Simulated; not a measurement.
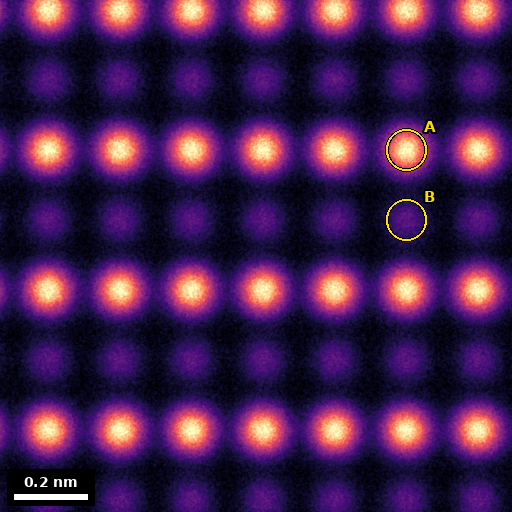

Z-contrast image of ThAs (P-6m2, No. 187) along [210]. The image is simulated as a sum over atoms of Z^1.6, blurred by a 0.95 Å probe (no channelling). The probe carries 15 % of its weight in a tail 2.5 times as wide. The display is stretched by a gamma of 0.8; percentages refer to the linear signal. Shot noise was added. Model: the geometry relaxed at fixed volume with DFT PBEsol, scalar-relativistic, plane waves, PAW; the starting structure was generated, so it need not be a known form of this composition.

```cif
data_structure
_symmetry_space_group_name_H-M 'P-6m2'
_symmetry_Int_Tables_number 187
_cell_length_a 3.9150
_cell_length_b 3.9150
_cell_length_c 3.8304
_cell_angle_alpha 90.000
_cell_angle_beta 90.000
_cell_angle_gamma 120.000
_cell_volume 50.84
loop_
_atom_site_label
_atom_site_type_symbol
_atom_site_symmetry_multiplicity
_atom_site_Wyckoff_symbol
_atom_site_fract_x
_atom_site_fract_y
_atom_site_fract_z
_atom_site_occupancy
Th1 Th 1 a 0.00000 0.00000 0.00000 1
As1 As 1 f 0.66667 0.33333 0.50000 1
```

> What lies under each ring?

A: Th (1 Th per 6.78 Å along the beam; the brightest kind). B: As (1 As per 6.78 Å along the beam; about 20 % of the brightest peak). Brightness is counted from the darkest point of the image.

Cost: a run of the PBEsol fixed-volume relaxation behind this (2 atoms in its input) took 8.2 s on 4 threads of Arm Neoverse V1. Command: `dft run input.yaml --threads 4 --pin off --max-ram 4096MiB --backend cpu --events-out ev --progress --plain --runs-dir out`. The host was shared, and the program was a development build.
